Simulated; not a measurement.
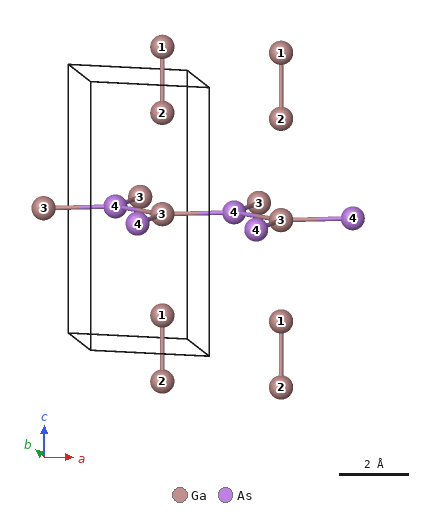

This is the input geometry for a relaxation of crystalline Ga$_{3}$As (a generated structure, set up in P-6m2) (coarse preliminary run). The picture is a ball-and-stick view of the cell of the calculation, repeated 2 × 1 × 1 with one cell outlined, seen slightly off an axis.

Level of theory: DFT PBE, scalar-relativistic, plane waves, PAW.

Input
```yaml
crystal:
  lattice:
    - [3.69839329, 0.0, 0.0]
    - [-1.84919665, 3.20290255, 0.0]
    - [0.0, 0.0, 7.94569625]
  atoms:
    - { symbol: Ga, position: [0.66666667, 0.33333333, 0.12284248] }
    - { symbol: Ga, position: [0.66666667, 0.33333333, 0.87715752] }
    - { symbol: Ga, position: [0.66666667, 0.33333333, 0.5] }
    - { symbol: As, position: [0.33333333, 0.66666667, 0.5] }
basis:
  ecutwfc: 420
kpoints:
  mp_grid: { grid: [6, 6, 2] }
hamiltonian:
  xc: pbe
scf:
  occupations: { method: gaussian, width: 0.1 }
  lower_state_search: "off"
output:
  forces: true
  stress: true
  eigenvalues: true
relax:
  adjacent_minimum: "off"
  f_tol: 0.04
  max_steps: 70
  cell: { stress_tol: 0.4 }
```

Launched with:
```bash
dft run input.yaml --threads 1 --pin off --max-ram 2560MiB --backend cpu --events-out ev --progress --plain --runs-dir out
```

Q: Where does the relaxation end?

A: The energy falls by 710 meV per atom in 6 accepted moves (8 points after the start). Largest force component: 8.5 eV/Å at the start, 0.012 eV/Å at the end. The pressure goes from 20.91 to 0.02 GPa. The SCF was repeated twice at an unchanged geometry on a basis and grid sized afresh for the cell, which shifted the energy by 5.5 meV per atom at most. The largest moves relative to the cell, 0.34 Å, are those of Ga1 and Ga2. Ga2 goes along −c. As stays in place. The volume changes by +26.2 %, with a = b 3.698 → 4.175 Å (+12.9 %), c 7.946 → 7.871 Å (−0.9 %). Some distances before and after: Ga1–Ga2 1.952 → 2.605 Å, Ga1–Ga3 2.997 → 2.633 Å, Ga3–As4 2.135 → 2.410 Å. The space group stays P-6m2 (No. 187). The run took 61 s on 1 thread of Intel(R) Xeon(R) Platinum 8259CL CPU @ 2.50GHz (Skylake/Cascade Lake), with other jobs on the host, peak memory 0.43 GiB.

Final geometry:

```
CELL_PARAMETERS angstrom
4.17476 0.00000 0.00000
-2.08738 3.61544 0.00000
0.00000 0.00000 7.87141
ATOMIC_POSITIONS crystal
Ga 0.66667 0.33333 0.16545
Ga 0.66667 0.33333 0.83455
Ga 0.66667 0.33333 0.50000
As 0.33333 0.66667 0.50000
```

After the run, drawn alike:

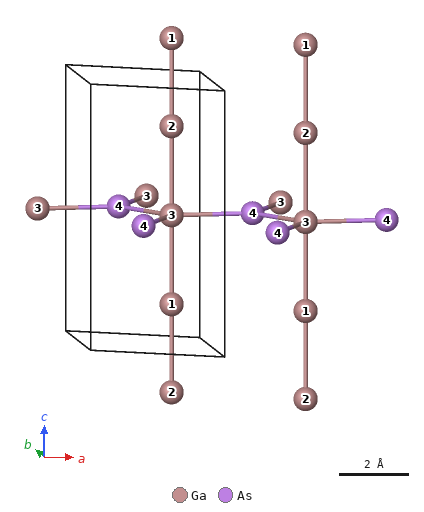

Limits of the set-up: the k-point mesh may be coarse for a cell with partly filled bands.
